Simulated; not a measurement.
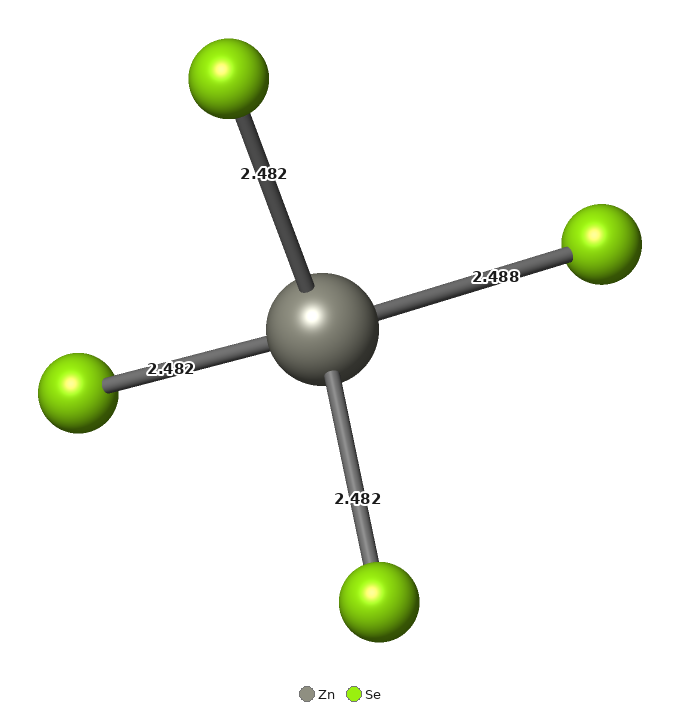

The surroundings of site Zn1 (at 0.333, 0.667, 0.001) in ZnSe (P6_3mc), with bond lengths in Å.

Origin of the cell: coordinates from a relaxation with DFT, PBE, PAW with the program's default frozen-core files, scalar-relativistic; the starting structure was generated, so it need not be a known form of this composition.

```
Zn Se
1.0
     4.04748    0.00000    0.00000
    -2.02374    3.50522    0.00000
     0.00000    0.00000    6.64645
Zn Se
2 2
Cartesian
  0.0000 2.3368 0.0057
  2.0237 1.1684 3.3289
  0.0000 2.3368 2.4934
  2.0237 1.1684 5.8166
```

Bond valence s = exp((R0 − d)/b), R0 fitted to published crystal structures with b = 0.37 Å; R0 in Å: Zn2+–Se 2.221.

Calculate the bond-valence sum of Zn1 from the bonds drawn.

Answer. 3 × 0.494 + 1 × 0.486 = 1.97 v.u., against a formal valence of 2: a close match.

And over the whole structure?

Answer.
```csv
site,"x, y, z",formal valence,bond-valence sum,difference
Zn1,"0.333, 0.667, 0.001",+2,1.98,-0.02
Se1,"0.333, 0.667, 0.375",−2,1.98,-0.02
```

These sums include all anions within 5 Å. The global instability index (root mean square of the differences over all atoms) is 0.02 v.u.: little strain. Cells relaxed with PBE tend to have slightly long bonds, which would lower such sums; a cell held at other lengths needn't follow.

Cost: the run behind this (4 atoms in its input) took 73 s of wall time on one thread of Arm Neoverse V1. Command: `dft run input.yaml --threads 1 --pin off --max-ram 3072MiB --backend cpu --events-out ev --progress --plain --runs-dir out`. The host was shared, and the program was a development build.
